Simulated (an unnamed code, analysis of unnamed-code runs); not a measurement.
# Migration in SrCl2 (Fm-3m): V_Cl hop (3.5 Å), charge +1

Wanted: path and barrier of a jump of Cl in SrCl2 (Fm-3m) at charge +1. The case: V_Cl hop (3.5 Å), in a cell of 54 host atoms with 1 Cl taken out.

Calculated with the unnamed code; plane-wave PAW DFT, PBEsol; nudged elastic band between two relaxed defect structures at fixed charge in a uniform background.

## Step 1: The starting structure

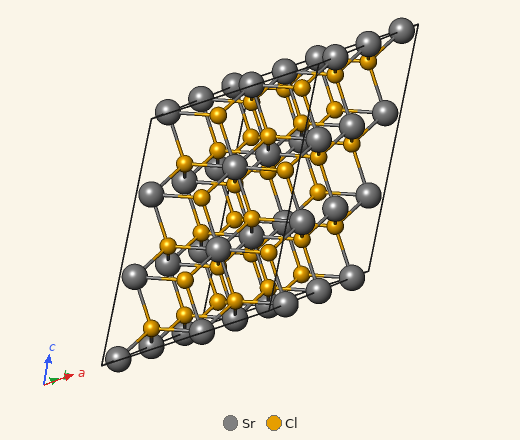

Start, viewed slightly off an axis; strontium grey, chlorine orange. Some periodic images of atoms are drawn too.

The cell holds 53 atoms: 18 Sr and 35 Cl. Its edges and angles: a = 9.769 Å, b = 14.653 Å, c = 14.653 Å, α = 60.0°, β = 60.0°, γ = 60.0°. It derives from SrCl2 (space group Fm-3m). Nearest the centre at fractional (0.500, 0.333, 0.500): Cl5 at 1.73 Å, Sr42 at 2.44 Å, Sr40 at 2.44 Å, Cl14 at 3.86 Å, Cl32 at 3.86 Å, Cl18 at 3.86 Å, Cl36 at 3.86 Å, Cl11 at 3.86 Å. The cell carries charge +1.

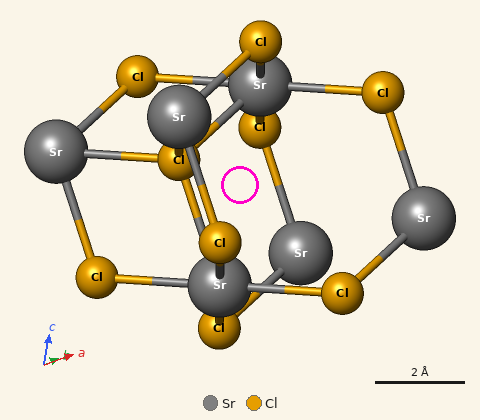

The atoms within 5 Å of the centre. A ring marks the middle of the ideal hop wherever no atom is near it.

The cell's shortest repeat is 9.8 Å.

## Step 2: Relaxation of the start point, charge +1

The ends come first: from an unrelaxed start the top is counted from too high an energy, and the barrier comes out too low. Small random displacements break the symmetry of the ideal sites, so that the defect can distort if it gains by it. The charge of +1 is set by the electron count, and a uniform background keeps the cell neutral.

qp1.start/input.yaml

```yaml
crystal:
  lattice:
    - [0.0, 6.90765835, 6.90765835]
    - [10.36148752, 0.0, 10.36148752]
    - [10.36148752, 10.36148752, 0.0]
  atoms:
    - { symbol: Sr, position: [0.0, 0.0, 0.0] }
    - { symbol: Cl, position: [0.375, 0.25, 0.25] }
    - { symbol: Cl, position: [0.125, 0.08333333, 0.08333333] }
    - { symbol: Sr, position: [0.0, 0.0, 0.33333333] }
    - { symbol: Cl, position: [0.375, 0.25, 0.58333333] }
    - { symbol: Cl, position: [0.125, 0.08333333, 0.41666667] }
    - { symbol: Sr, position: [0.0, 0.0, 0.66666667] }
    - { symbol: Cl, position: [0.375, 0.25, 0.91666667] }
    - { symbol: Cl, position: [0.125, 0.08333333, 0.75] }
    - { symbol: Sr, position: [0.0, 0.33333333, 0.0] }
    - { symbol: Cl, position: [0.375, 0.58333333, 0.25] }
    - { symbol: Cl, position: [0.125, 0.41666667, 0.08333333] }
    - { symbol: Sr, position: [0.0, 0.33333333, 0.33333333] }
    - { symbol: Cl, position: [0.375, 0.58333333, 0.58333333] }
    - { symbol: Cl, position: [0.125, 0.41666667, 0.41666667] }
    - { symbol: Sr, position: [0.0, 0.33333333, 0.66666667] }
    - { symbol: Cl, position: [0.375, 0.58333333, 0.91666667] }
    - { symbol: Cl, position: [0.125, 0.41666667, 0.75] }
    - { symbol: Sr, position: [0.0, 0.66666667, 0.0] }
    - { symbol: Cl, position: [0.375, 0.91666667, 0.25] }
    - { symbol: Cl, position: [0.125, 0.75, 0.08333333] }
    - { symbol: Sr, position: [0.0, 0.66666667, 0.33333333] }
    - { symbol: Cl, position: [0.375, 0.91666667, 0.58333333] }
    - { symbol: Cl, position: [0.125, 0.75, 0.41666667] }
    - { symbol: Sr, position: [0.0, 0.66666667, 0.66666667] }
    - { symbol: Cl, position: [0.375, 0.91666667, 0.91666667] }
    - { symbol: Cl, position: [0.125, 0.75, 0.75] }
    - { symbol: Sr, position: [0.5, 0.0, 0.0] }
    - { symbol: Cl, position: [0.875, 0.25, 0.25] }
    - { symbol: Cl, position: [0.625, 0.08333333, 0.08333333] }
    - { symbol: Sr, position: [0.5, 0.0, 0.33333333] }
    - { symbol: Cl, position: [0.875, 0.25, 0.58333333] }
    - { symbol: Cl, position: [0.625, 0.08333333, 0.41666667] }
    - { symbol: Sr, position: [0.5, 0.0, 0.66666667] }
    - { symbol: Cl, position: [0.875, 0.25, 0.91666667] }
    - { symbol: Cl, position: [0.625, 0.08333333, 0.75] }
    - { symbol: Sr, position: [0.5, 0.33333333, 0.0] }
    - { symbol: Cl, position: [0.875, 0.58333333, 0.25] }
    - { symbol: Cl, position: [0.625, 0.41666667, 0.08333333] }
    - { symbol: Sr, position: [0.5, 0.33333333, 0.33333333] }
    - { symbol: Cl, position: [0.875, 0.58333333, 0.58333333] }
    - { symbol: Sr, position: [0.5, 0.33333333, 0.66666667] }
    - { symbol: Cl, position: [0.875, 0.58333333, 0.91666667] }
    - { symbol: Cl, position: [0.625, 0.41666667, 0.75] }
    - { symbol: Sr, position: [0.5, 0.66666667, 0.0] }
    - { symbol: Cl, position: [0.875, 0.91666667, 0.25] }
    - { symbol: Cl, position: [0.625, 0.75, 0.08333333] }
    - { symbol: Sr, position: [0.5, 0.66666667, 0.33333333] }
    - { symbol: Cl, position: [0.875, 0.91666667, 0.58333333] }
    - { symbol: Cl, position: [0.625, 0.75, 0.41666667] }
    - { symbol: Sr, position: [0.5, 0.66666667, 0.66666667] }
    - { symbol: Cl, position: [0.875, 0.91666667, 0.91666667] }
    - { symbol: Cl, position: [0.625, 0.75, 0.75] }
total_charge: 1
basis:
  ecutwfc: 420
  xc_grid: 2
hamiltonian:
  xc: pbesol
kpoints:
  mp_grid: { grid: [1, 1, 1], shift: [0.25, 0.25, 0.25] }
scf:
  occupations: { method: fixed }
  max_iter: 150
output:
  forces: true
relax:
  f_tol: 0.02
  max_steps: 70
  random_displacement: { amplitude: 0.03, seed: 4161 }
```

The run is started by

```sh
dft run input.yaml --threads 32 --pin off --max-ram 84787MiB --backend cuda --events-out ev --progress --plain --runs-dir out --max-vram 78GiB
```

Numbers of over 12 decimals in the logs are rounded to 6 here.

The log of the run:

```text
[...]
Engine: dft, aarch64-unknown-linux-gnu
[...]
Pseudopotential: Sr, paw, valence charge 10, recommended cutoff 420 eV (normal), Sr.paw
Pseudopotential: Cl, paw, valence charge 7, recommended cutoff 420 eV (normal), Cl.paw
Functional definition: PBEsol
[...]
Crystal: 53 atoms, lattice volume = 1483.218 Å³
Basis set: ecut = 420 eV, 29085 PW (Γ), exchange–correlation on 144×200×200 points (8 copies of the dense FFT grid, shifted against one another)
Bands: 265, of which v1, the nominal top of the filled ones, is band 212 counted from 1 (211 counted from 0)
[...]
k-points: 1
[...]
Functional: x = pbesol(κ = 0.804, μ = 0.123457), c = pbesol(β = 0.046)
[...]
SCF 1 converged in 7 iterations: F = -100126.199611 eV  dr2 = 3.37e-7
[...]
relax step   1: F+E_penalty+E_count = -100126.19961110 eV  Δ(F+E_penalty+E_count) = +0.000e0 eV  max|allowed force component| = 7.044e-1 eV/Å  Δτ_max = 0.0000 Å  (7 SCF iters, dr2 threshold 1.00e-5 eV [...]
[...]
SCF iter   2: F=—  HF=-100126.974833 eV  |F-HF|=—  |Δ(HF+E_count)|=   2.38e-1  Δρ=2.57e-3  dr2=1.21e-1  ethr=2.07e-4  ⟨swp⟩=4.0  Hψ=425  notcnv=0  defer=51
[...]
SCF iter   7: F=-100126.959688 eV  HF=-100126.959687 eV  |F-HF|=1.00e-6  |Δ(HF+E_count)|=   1.40e-5  Δρ=4.07e-6  dr2=4.82e-7  ethr=1.48e-9  ⟨swp⟩=2.0  Hψ=882  notcnv=0
[...]
SCF 4 converged in 6 iterations: F = -100127.176873 eV  dr2 = 6.62e-8
relax step   4: F+E_penalty+E_count = -100127.17687334 eV  Δ(F+E_penalty+E_count) = -8.519e-3 eV  max|allowed force component| = 1.316e-2 eV/Å  Δτ_max = 0.0332 Å  (6 SCF iters, accepted)
SCF converged after 6 iterations
[...]
--- Relaxed structure (4 steps of the walk, 4 accepted, 0 SCFs on fresh bases) ---
[...]
```

Elapsed: 2.7 s, on 1 × NVIDIA GB200 with 32 threads of Arm Neoverse V2, shared host; peak memory 1.5 GiB; 9.1 s of CPU time.

Relaxation path:

| step | energy less that of the first step (eV) | largest force component (eV/Å) |
| --- | --- | --- |
| 1 | 0.0000 | 0.7044 |
| 2 | -0.7601 | 0.2694 |
| 3 | -0.9687 | 0.0443 |
| 4 | -0.9773 | 0.0132 |

The atoms that moved most (Å, from the sites as typed, ahead of the random displacement, the mean shift of all atoms taken out):

| atom | dx | dy | dz | length |
| --- | --- | --- | --- | --- |
| Cl32 | -0.003 | -0.290 | -0.011 | 0.290 |
| Cl38 | -0.003 | -0.011 | -0.290 | 0.290 |
| Cl14 | -0.285 | -0.007 | -0.007 | 0.285 |
| Cl5 | 0.011 | 0.001 | 0.279 | 0.279 |
| Cl11 | 0.011 | 0.278 | 0.001 | 0.278 |
| Cl29 | 0.276 | -0.005 | -0.005 | 0.276 |
| Sr42 | 0.130 | 0.123 | -0.131 | 0.222 |
| Sr48 | 0.130 | -0.131 | 0.123 | 0.222 |

Neighbours of Cl5 at the end:

| atom | distance (Å) |
| --- | --- |
| Sr42 | 2.926 |
| Sr40 | 2.930 |
| Sr16 | 3.146 |
| Sr34 | 3.162 |
| Cl15 | 3.469 |
| Cl33 | 3.478 |
| Cl18 | 3.495 |
| Cl36 | 3.498 |

This step gave:

- free energy: -100127.1769 eV
- r.m.s. move of the farther half of the atoms: 0.05579 Å
- largest move from the ideal geometry of this structure, a common shift of the far atoms taken out: 0.2942 Å

The relaxation gained 0.977 eV and ended with a largest force component of 0.013 eV/Å.

## Step 3: Relaxation of the end point, charge +1

The end point is relaxed in the same cell and settings, so that the two energies compare. Atoms more than 3.2 Å from the middle of the hop start where the first relaxation left them, the nearer ones on or close to their ideal places, with small random displacements.

qp1.end/input.yaml

```yaml
crystal:
  lattice:
    - [0.0, 6.90765835, 6.90765835]
    - [10.36148752, 0.0, 10.36148752]
    - [10.36148752, 10.36148752, 0.0]
  atoms:
    - { symbol: Sr, position: [-0.00126047, 0.00063302, 0.00019952] }
    - { symbol: Cl, position: [0.38302494, 0.24493662, 0.24453579] }
[... 2 atom lines left out ...]
    - { symbol: Cl, position: [0.625, 0.416667, 0.416667] }
[... 5 atom lines left out ...]
    - { symbol: Cl, position: [0.39403413, 0.57072747, 0.26366614] }
[... 2 atom lines left out ...]
    - { symbol: Cl, position: [0.39431295, 0.56978915, 0.56934906] }
    - { symbol: Cl, position: [0.12699691, 0.41514202, 0.41462755] }
    - { symbol: Sr, position: [0.00046558, 0.33630636, 0.66437236] }
[... 1 atom line left out ...]
    - { symbol: Cl, position: [0.12089685, 0.41669653, 0.75366013] }
[... 10 atom lines left out ...]
    - { symbol: Cl, position: [0.85391081, 0.26354025, 0.26313507] }
[... 2 atom lines left out ...]
    - { symbol: Cl, position: [0.85304397, 0.26356677, 0.56951035] }
    - { symbol: Cl, position: [0.62173938, 0.08293632, 0.41703754] }
[... 2 atom lines left out ...]
    - { symbol: Cl, position: [0.62355529, 0.08154067, 0.75358897] }
[... 3 atom lines left out ...]
    - { symbol: Sr, position: [0.5, 0.33333333, 0.33333333] }
[... 1 atom line left out ...]
    - { symbol: Sr, position: [0.5, 0.33333333, 0.66666667] }
[... 10 atom lines left out ...]
    - { symbol: Cl, position: [0.62608027, 0.75019868, 0.74977133] }
total_charge: 1
basis:
  ecutwfc: 420
  xc_grid: 2
hamiltonian:
  xc: pbesol
kpoints:
  mp_grid: { grid: [1, 1, 1], shift: [0.25, 0.25, 0.25] }
scf:
  occupations: { method: fixed }
  max_iter: 150
output:
  forces: true
relax:
  f_tol: 0.02
  max_steps: 70
  random_displacement: { amplitude: 0.01, seed: 4161 }
```

The log of the run:

```text
[...]
Crystal: 53 atoms, lattice volume = 1483.218 Å³
Basis set: ecut = 420 eV, 29085 PW (Γ), exchange–correlation on 144×200×200 points (8 copies of the dense FFT grid, shifted against one another)
Bands: 265, of which v1, the nominal top of the filled ones, is band 212 counted from 1 (211 counted from 0)
[...]
k-points: 1
[...]
SCF 1 converged in 7 iterations: F = -100125.596953 eV  dr2 = 4.71e-7
[...]
relax step   1: F+E_penalty+E_count = -100125.59695270 eV  Δ(F+E_penalty+E_count) = +0.000e0 eV  max|allowed force component| = 9.871e-1 eV/Å  Δτ_max = 0.0000 Å  (7 SCF iters, dr2 threshold 1.00e-5 eV [...]
[...]
SCF 4 converged in 6 iterations: F = -100127.176962 eV  dr2 = 3.35e-8
relax step   4: F+E_penalty+E_count = -100127.17696169 eV  Δ(F+E_penalty+E_count) = -5.557e-3 eV  max|allowed force component| = 3.247e-3 eV/Å  Δτ_max = 0.0300 Å  (6 SCF iters, accepted)
SCF converged after 6 iterations
[...]
--- Relaxed structure (4 steps of the walk, 4 accepted, 0 SCFs on fresh bases) ---
[...]
```

It took 2.9 s on 1 × NVIDIA GB200 with 32 threads; peak memory 1.4 GiB; 9.7 s of CPU time.

The steps of the relaxation:

| step | energy less that of the first step (eV) | largest force component (eV/Å) |
| --- | --- | --- |
| 1 | 0.0000 | 0.9871 |
| 2 | -1.2261 | 0.3524 |
| 3 | -1.5745 | 0.0419 |
| 4 | -1.5800 | 0.0032 |

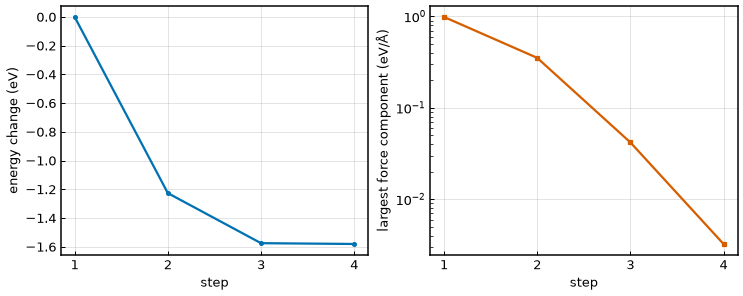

Energy and largest force along the relaxation.

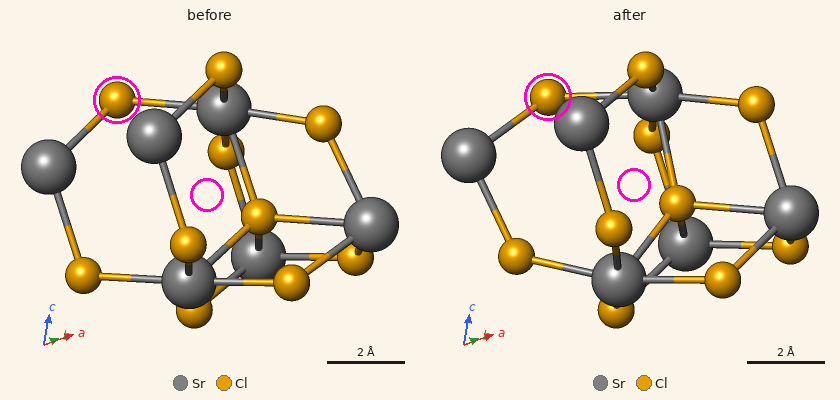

Before and after: the atoms that start within 5 Å of the centre. Cl18, which moves most, is ringed if it is among them. A ring with no atom in it marks the middle of the ideal hop.

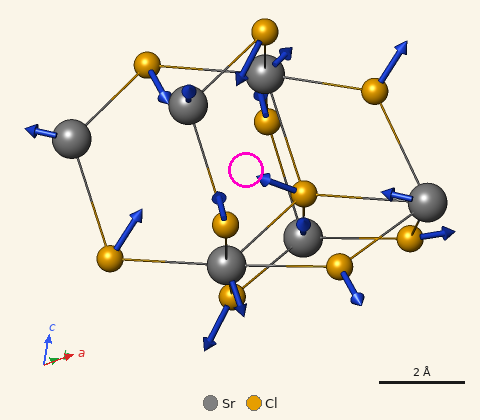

Displacements in the relaxation from the typed sites near the centre, exaggerated; the longest in the cell stands for 0.32 Å. A ring marks the middle of the ideal hop wherever no atom is near it.

The atoms that moved most (Å, from the sites as typed, ahead of the random displacement):

| atom | dx | dy | dz | length |
| --- | --- | --- | --- | --- |
| Cl18 | -0.316 | -0.011 | 0.031 | 0.318 |
| Cl29 | -0.315 | -0.011 | 0.033 | 0.317 |
| Cl11 | -0.031 | -0.308 | 0.027 | 0.311 |
| Cl36 | -0.029 | -0.308 | 0.024 | 0.311 |
| Cl32 | 0.041 | 0.292 | 0.012 | 0.295 |
| Cl15 | 0.037 | 0.290 | 0.011 | 0.292 |
| Cl14 | 0.285 | 0.021 | 0.032 | 0.287 |
| Cl33 | 0.284 | 0.021 | 0.033 | 0.286 |

Neighbours of Cl5 at the end:

| atom | distance (Å) |
| --- | --- |
| Sr40 | 2.924 |
| Sr42 | 2.930 |
| Sr13 | 3.149 |
| Sr48 | 3.165 |
| Cl32 | 3.469 |
| Cl14 | 3.479 |
| Cl29 | 3.495 |
| Cl11 | 3.497 |

Numbers from this step:

```
free energy                                                                                       : -100127.1770 eV
r.m.s. move of the farther half of the atoms                                                      : 0.05372 Å
largest move from the ideal geometry of this structure, a common shift of the far atoms taken out : 0.2897 Å
```

The relaxation gained 1.580 eV and ended with a largest force component of 0.0032 eV/Å. The end lies within 1 meV of the start.

(Continued in part 2 of 3.)

[Logs are printed without paths, hosts, clocks, repeated set-up lines and the standing remarks that a program may print on its own settings, such as how far it seeks lower states.]

[Hosts, paths, dates, database ids (printed as entryN), source tags and the programs' standing remarks are cut or masked in the printed files.]
